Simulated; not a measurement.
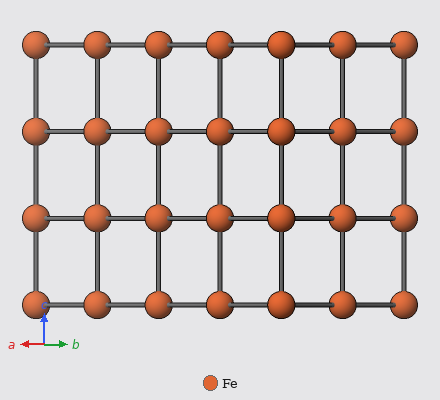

Fe (Pm-3m, No. 221): the geometry relaxed with DFT, revPBE, plane waves (420 eV) with PAW, scalar-relativistic; the starting structure was generated, so it need not be a known form of this composition.

```
Fe
1.0
     2.28271    0.00000    0.00000
     0.00000    2.28271    0.00000
     0.00000    0.00000    2.28271
Fe
1
Direct
  0.00000 0.00000 0.00000
```

### What will a projected-potential map along [110] show? Computed as the sum of neutral-atom potentials (tabulated electron scattering factors, B = 0.8 Å²) projected along the beam and smoothed by 0.25 Å; brighter is more positive. The display is stretched by a gamma of 0.7; percentages refer to the linear signal.

The columns repeat on a rectangular net of 1.61 × 2.28 Å (plane group p2mm). All columns are alike (Fe). The shortest distance between visible columns is 1.61 Å in projection. Along the beam the structure repeats every 3.23 Å (by the cell; the image doesn't show it).

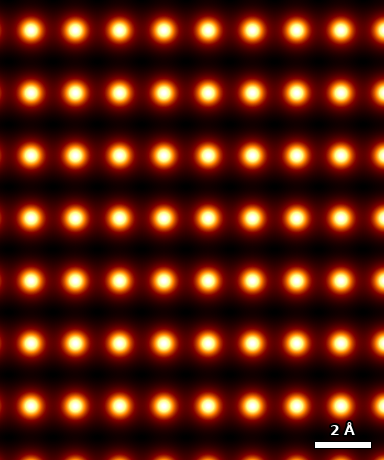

The simulated image.

Time and hardware: the revPBE relaxation behind this took 2.2 s (wall time) on 2 threads of Arm Neoverse V2. The host was shared, so the time is rough. The program was a development build.
